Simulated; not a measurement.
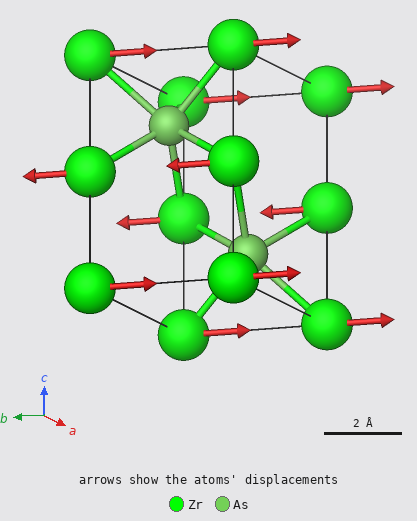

One vibrational mode of a crystal of ZrAs (a generated structure) at the zone centre. Displacements are drawn as red arrows; their common scale and sign are arbitrary. The picture is a ball-and-stick view of the cell of the calculation, seen from a free direction.

Method: DFT PBE, scalar-relativistic, plane waves, PAW.

Input file:
```yaml
crystal:
  lattice:
    - [3.8044392903, 0.0, 0.0]
    - [-1.9022196451, 3.2947410726, 0.0]
    - [0.0, 0.0, 6.7027392891]
  atoms:
    - { symbol: Zr, position: [0.0, 0.0, 0.0] }
    - { symbol: Zr, position: [0.0, 0.0, 0.5] }
    - { symbol: As, position: [0.3333333333, 0.6666666667, 0.75] }
    - { symbol: As, position: [0.6666666667, 0.3333333333, 0.25] }
basis:
  ecutwfc: 420
kpoints:
  mp_grid: { grid: [12, 12, 8] }
hamiltonian:
  xc: pbe
scf:
  occupations: { method: fermi_dirac, width: 0.15 }
output:
  eigenvalues: true
phonons:
  method: dfpt
  eigenvectors: true
  qmesh: [2, 2, 1]
  temperatures: { t_max: 1000, t_step: 100 }
  qpath:
    path:
      - [[0.0, 0.0, 0.0], [0.5, 0.0, 0.0], [0.33333333, 0.33333333, 0.0], [0.0, 0.0, 0.0], [0.0, 0.0, 0.5], [0.5, 0.0, 0.5], [0.33333333, 0.33333333, 0.5], [0.0, 0.0, 0.5]]
      - [[0.5, 0.0, 0.5], [0.5, 0.0, 0.0]]
      - [[0.33333333, 0.33333333, 0.5], [0.33333333, 0.33333333, 0.0]]
    npoints: 8
```

Run as
```bash
dft run input.yaml --threads 1 --pin off --max-ram 3072MiB --backend cpu --events-out ev --progress --plain --runs-dir out
```

The frequencies depend somewhat on the k-mesh and the smearing.

Describe the mode and give its frequency.

Answer. This is the E₂u mode (doubly degenerate; one member of the set is drawn) at 18.5 meV, the lowest optical level, silent by symmetry (neither infrared- nor Raman-active). The As atoms stay at rest; atoms of one kind move against one another, with no net shift of their sublattice.

The PBE phonon run behind this took 7.6 min of wall time on one thread of Intel Xeon 6975P-C (Granite Rapids), with a peak memory of 2.1 GiB. The host was shared, and the program was a development build.
